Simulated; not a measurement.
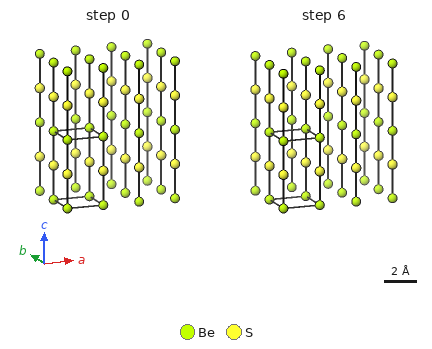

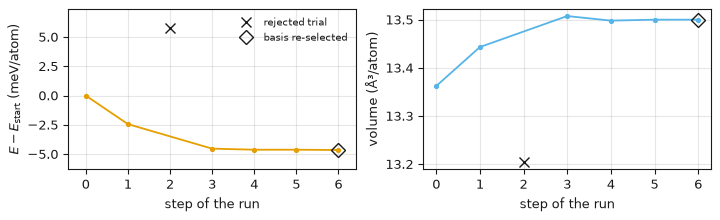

First and last geometry of a relaxation of crystalline BeS (a generated structure, set up in P4/mmm), with the history of the run. Style: ball-and-stick. Shown: the cell of the calculation, repeated 3 × 2 × 2 with one cell outlined, slightly off an axis.

The calculation used DFT PBE, scalar-relativistic, plane waves, PAW. (plane-wave cutoff 420 eV; k-point mesh 22 × 22 × 12; occupations gaussian; smearing width 0.1 eV; no spin polarisation; cell and atoms relaxed; force threshold 0.01 eV/Å; at most 80 steps)

### What do the curves and the structures tell?

It converged. After 4 accepted moves (6 points after the start) the energy has fallen by 4.6 meV per atom. All forces vanish by symmetry, so only the cell relaxes. The pressure goes from 0.55 to 0.00 GPa. The line search rejected the trial step at point 2 of the run, counted from 0. At 1 point the geometry stayed and the basis and grid were re-selected for the new cell (energy shift of less than 0.05 meV per atom at most each time). No atom moves by more than 0.005 Å relative to the cell. The drawn cell changes as follows: a = b 2.440 → 2.475 Å (+1.4 %), c 4.489 → 4.409 Å (−1.8 %); the volume changes by +1.0 %. Among the contacts that change: Be–S 2.244 → 2.205 Å. The space group stays P4/mmm (No. 123). The run took 43 s on 1 thread of Intel(R) Xeon(R) Platinum 8488C (Sapphire Rapids), on a shared host, peak memory 0.5 GiB.

| step | E − E(0), meV/atom | pressure, GPa | volume, Å³/atom | note |
| --- | --- | --- | --- | --- |
| 0 | 0.00 | 0.55 | 13.362 |  |
| 1 | -2.44 | 0.06 | 13.443 |  |
| 2 | 5.75 | 2.64 | 13.204 | rejected |
| 3 | -4.53 | -0.12 | 13.508 |  |
| 4 | -4.62 | 0.02 | 13.498 |  |
| 5 | -4.62 | 0.00 | 13.500 |  |
| 6 | -4.65 | 0.00 | 13.500 | same geometry, new basis |
